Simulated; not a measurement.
A structure file:

```
Yb Sb
1.0
     5.92200    0.00000    0.00000
     0.00000    5.92200    0.00000
     0.00000    0.00000    5.92200
Yb Sb
4 4
Cartesian
  2.9610 0.0000 0.0000
  2.9610 2.9610 2.9610
  0.0000 0.0000 2.9610
  0.0000 2.9610 0.0000
  0.0000 0.0000 0.0000
  0.0000 2.9610 2.9610
  2.9610 0.0000 2.9610
  2.9610 2.9610 0.0000
```

Say what kind of structure these coordinates give.

The stoichiometry is YbSb. Space group Fm-3m (No. 225), lattice face-centred cubic. Type of structure: rock salt (NaCl type). One cell contains 4 Yb, 4 Sb, 8 atoms in all. Yb is surrounded by six Sb in an octahedral arrangement at 2.96 Å. Around each Sb lie six Yb in an octahedral arrangement at 2.96 Å. The bonds build a three-dimensional framework.

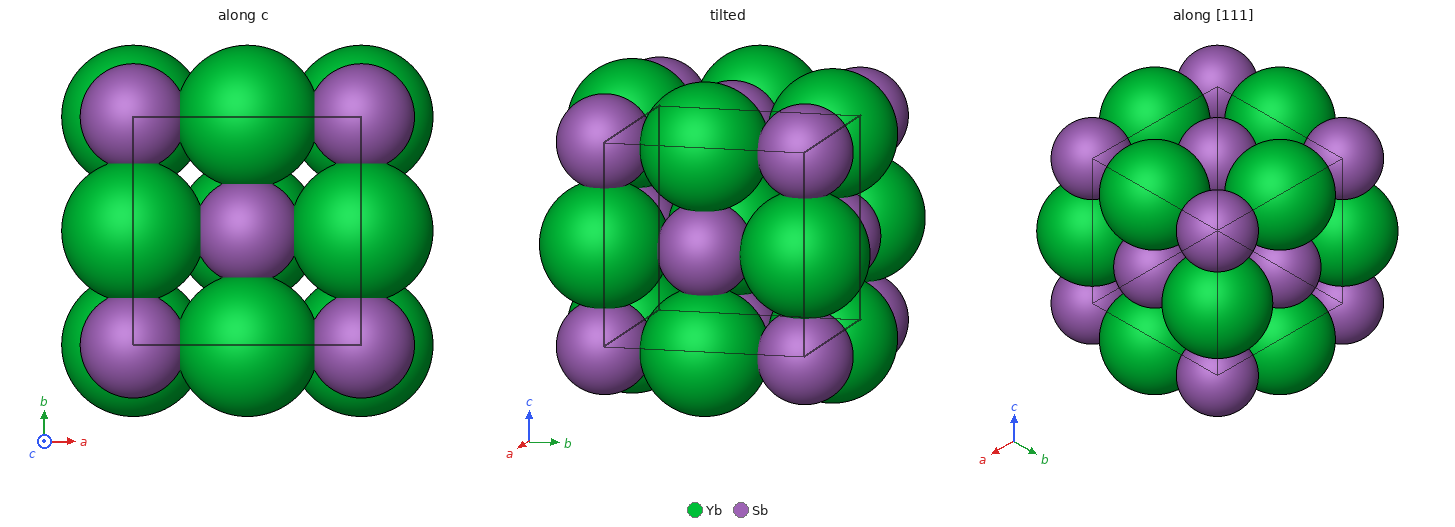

A space-filling rendering, viewed along the c axis, slightly off an axis and along [111]. The parallelepiped is the conventional unit cell.

The model was built from a structure type known for this compound. Earlier steps of the study, as a rule a relaxation of our own, may have changed the cell and positions, so they can lie some per cent off the listed ones. It was the input of a calculation with the program.

At this level of theory the run's own cell isn't at rest (compressed, at 11 GPa), so its distances can differ from those at equilibrium, the more so the softer the solid.

The run behind this (2 atoms in its input, 2 SCF iterations) took 60 s of wall time on 4 threads of Intel Xeon 6975P-C (Granite Rapids), with a peak memory of 1.4 GiB. Command: `dft run input.yaml --threads 4 --pin off --max-ram 9216MiB --backend cpu --events-out ev --progress --plain --runs-dir out`. The host was shared with other jobs. The program was a development build.
